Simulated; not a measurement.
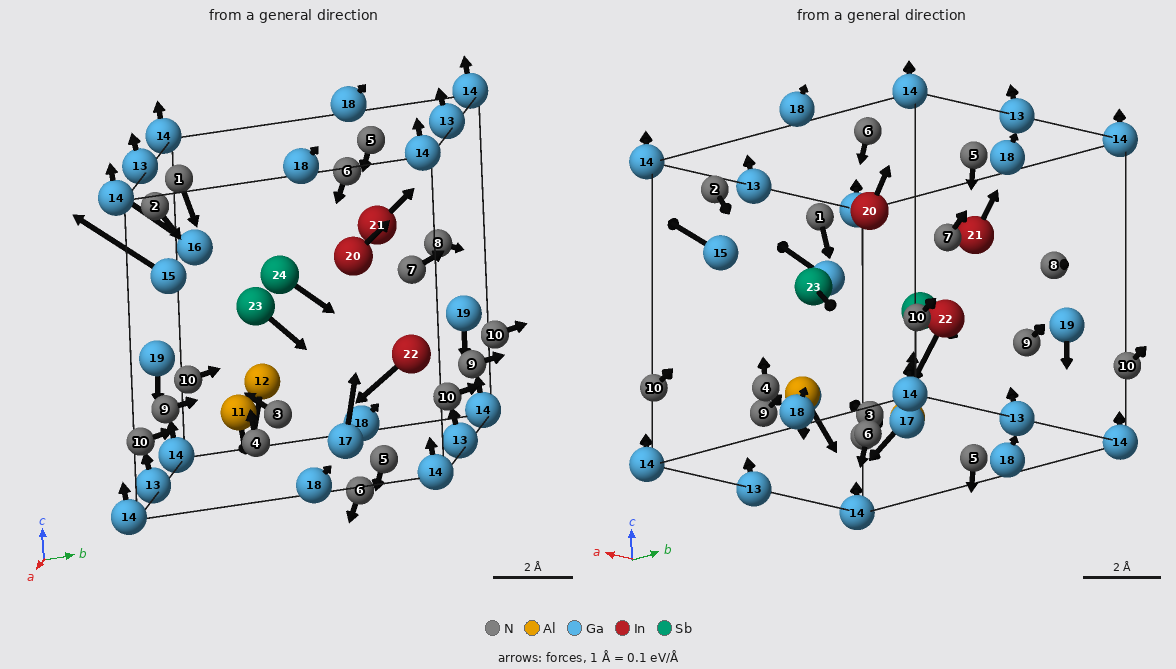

A spheres-only rendering, viewed from two general directions. Lines trace the edges of the simulation cell. The arrows are the computed forces on the atoms.

System: Al2In3Ga7Sb2N10. Setup: unnamed code, DFT PBE, scalar-relativistic, plane waves, PAW; 420 eV cutoff, a 6×5×4 grid in reciprocal space, Gaussian smearing of 0.1 eV, no spin polarisation.

Question: Is this an equilibrium geometry?

Answer: No. The atoms still feel forces of up to about 0.25 eV/Å, far above a usual threshold of 0.01 to 0.03 eV/Å.

The model was built from a structure type filled with these elements by a generator (whether the compound takes this form wasn't checked). Earlier steps of the study, as a rule a relaxation of our own, may have changed the cell and positions, so they can lie some per cent off the listed ones. The program was used for an electronic-structure calculation on it.

Timing: the PBE single point behind this (24 atoms in its input) took 2.5 min on 4 threads of Intel Xeon Platinum 8259CL (Skylake/Cascade Lake), with a peak memory of 2.7 GiB. The host was shared, and the program was a development build.
